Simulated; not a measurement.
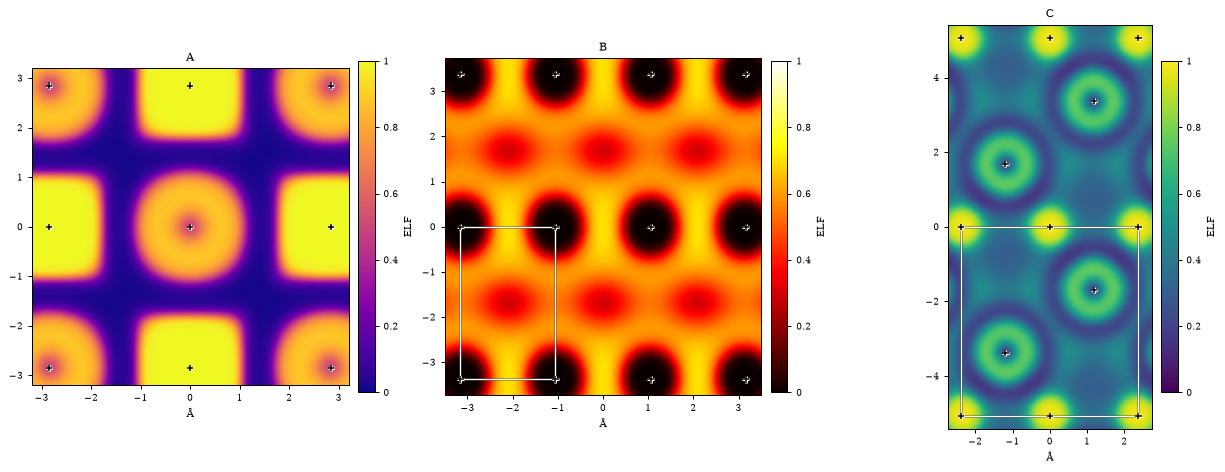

The electron localisation function of 3 systems, each on a plane through atoms (crosses mark nuclei in the plane).

Level of theory: DFT PBE, scalar-relativistic, plane waves, PAW.

System 1: Be, the (001) plane of the conventional cell. Space group Pmmm; a structure generated by program, which may or may not match a known phase.

System 2: MoH, the (110) plane of the conventional cell. Space group P6₃/mmc; a structure generated by program, which may or may not match a known phase; computed without spin polarisation.

```
H Mo
1.0
     2.92644    0.00000    0.00000
    -1.46322    2.53438    0.00000
     0.00000    0.00000    4.75555
H Mo
2 2
Direct
  0.00000 0.00000 0.00000
  0.00000 0.00000 0.50000
  0.33333 0.66667 0.25000
  0.66667 0.33333 0.75000
```

System 3: KH, the (010) plane of the conventional cell. Space group Fm-3m; a structure generated by program, which may or may not match a known phase.

```
K H
1.0
     5.69753    0.00000    0.00000
     0.00000    5.69753    0.00000
     0.00000    0.00000    5.69753
K H
4 4
Direct
  0.00000 0.00000 0.00000
  0.50000 0.50000 0.00000
  0.50000 0.00000 0.50000
  0.00000 0.50000 0.50000
  0.50000 0.00000 0.00000
  0.00000 0.50000 0.00000
  0.00000 0.00000 0.50000
  0.50000 0.50000 0.50000
```

**Which map belongs to which system?**

Panel A is system 3, KH: the plane holds K and H. K–H (2.85 Å): the ELF climbs to about 1 towards the hydrogen; an ionic contact to a hydride ion. Panel B is system 1, Be: the plane holds Be. Be–Be (2.10 Å): the ELF peaks at about 0.70 between the atoms. Panel C is system 2, MoH: the plane holds H and Mo. Mo–H (2.07 Å): the ELF climbs to about 0.95 towards the hydrogen.

Wall-clock times: PBE cell relaxation (2 runs, 2 to 3 atoms), 6.5 to 92 s each; PBE single point (4 atoms), 57 s. They ran on one thread of Arm Neoverse N1. Launch command: `dft run input.yaml --threads 1 --pin off --max-ram 2560MiB --backend cpu --events-out ev --progress --plain --runs-dir out`. Each time covers all that its run computed. The hosts were shared, and the program was a development build.
